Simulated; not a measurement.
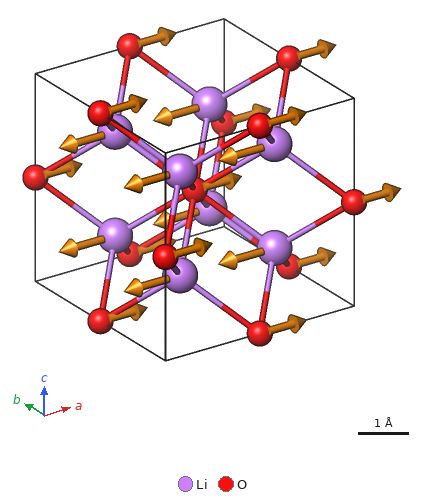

Lattice vibrations of crystalline Li2O (a generated structure), space group Fm-3m (No. 225), at the zone centre. The optical levels lie at 422 (×3), 519 (×3) cm⁻¹. One mode is drawn. The orange arrows are the displacements of the atoms (eigenvector over the root of the mass), of arbitrary overall length and sign. Style: ball-and-stick. Shown: the conventional cell (4 times the calculation's cell), from a free direction. Lengths and directions refer to the drawn axes.

Level of theory: DFT PBE, scalar-relativistic, plane waves, PAW. Set-up: plane-wave cutoff 420 eV; k-point mesh 8 × 8 × 8; occupations fixed; no spin polarisation.

Frequencies are those without the non-analytic (LO–TO) term.

### Which of these frequencies is the drawn mode's?

The level at 422 cm⁻¹. This is the T₁u mode (triply degenerate; one member of the set is drawn), the lowest optical level, infrared-active by symmetry. The Li sublattice moves against the O sublattice, along a; the kinetic energy is shared as Li 54 %, O 46 %. Its infrared intensity is 31 (D/Å)²/amu for the set. The value is the transverse one; the longitudinal partner lies at 692 cm⁻¹.

Cost: the PBE phonon run behind this took 84 s on one thread of Arm Neoverse V2, with a peak memory of 0.6 GiB. Command: `dft run input.yaml --threads 1 --pin off --max-ram 2048MiB --backend cpu --events-out ev --progress --plain --runs-dir out`. The host was shared, and the program was a development build.
